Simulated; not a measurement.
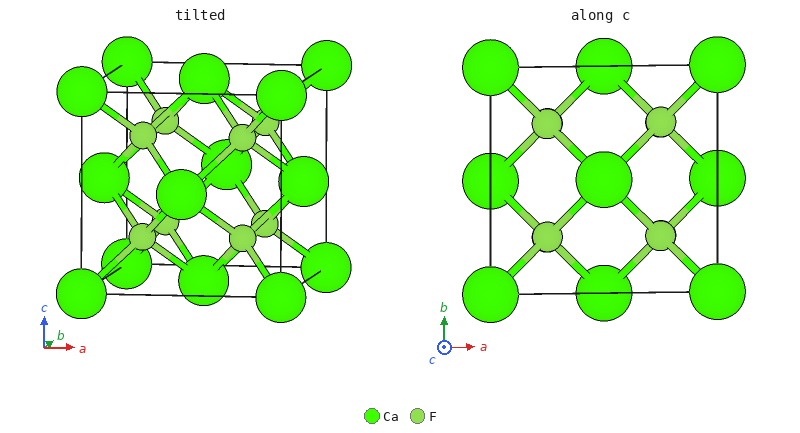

View slightly off an axis and along the c axis, drawn as a ball-and-stick model. The outline marks the drawn cell (a repeat of the simulation cell).

CaF2, a = 5.421 Å, b = 5.421 Å, c = 5.421 Å, α = 89.24°, β = 89.24°, γ = 89.24°. Strictly the space group is R-3m (No. 166, within 0.01 Å). It is a distorted form of a face-centred cubic structure, space group Fm-3m (No. 225) within 0.25 Å: fluorite (CaF₂ type). Origin of the cell: a structure type filled with these elements by a generator (whether the compound takes this form wasn't checked). The cell was then strained or its atoms displaced on purpose. An electronic-structure calculation with the program was run on it.

This one geometry was computed with an electronic-structure code (DFT, plane waves, PAW) at three levels of theory: PBE, r2SCAN and HSE06. It was relaxed with r2SCAN and then strained.

### Which level gives the highest pressure at this volume, and what does that say about its equilibrium volume?

Highest: PBE (4.3 GPa), which points to the largest equilibrium volume. Lowest, with the smallest volume: r2SCAN (1.0 GPa). Levels within 0.5 GPa of each other can't be told apart.

### How does the band gap change with the level of theory?

PBE: a gap of 7.44 eV, indirect; r2SCAN: a gap of 8.09 eV, indirect; HSE06: a gap of 9.52 eV, indirect.

### Collect the results in a table.

| level | cutoff (eV) | k-mesh of the run's cell | gap (eV) | pressure (GPa) |
| --- | --- | --- | --- | --- |
| PBE | 420 | 8×8×8 | 7.44 | 4.3 |
| r2SCAN | 500 | 8×8×8 | 8.09 | 1.0 |
| HSE06 | 420 | 6×6×6 | 9.52 | 2.3 |

Gaps are taken on the k-mesh, the band path or extra points of each run.

Wall times with 3 atoms in the input: PBE single point, 1.1 s on 2 threads; r2SCAN single point, 2.5 s on 2 threads; HSE06 single point, 21 s on one NVIDIA H100 GPU, with 2 threads. They ran on 2 threads of AMD EPYC 7R13 (Zen 3), plus one NVIDIA H100 GPU for one of the runs. The times give a sense of scale, and aren't a controlled comparison. The hosts were shared with other jobs. The program was a development build.
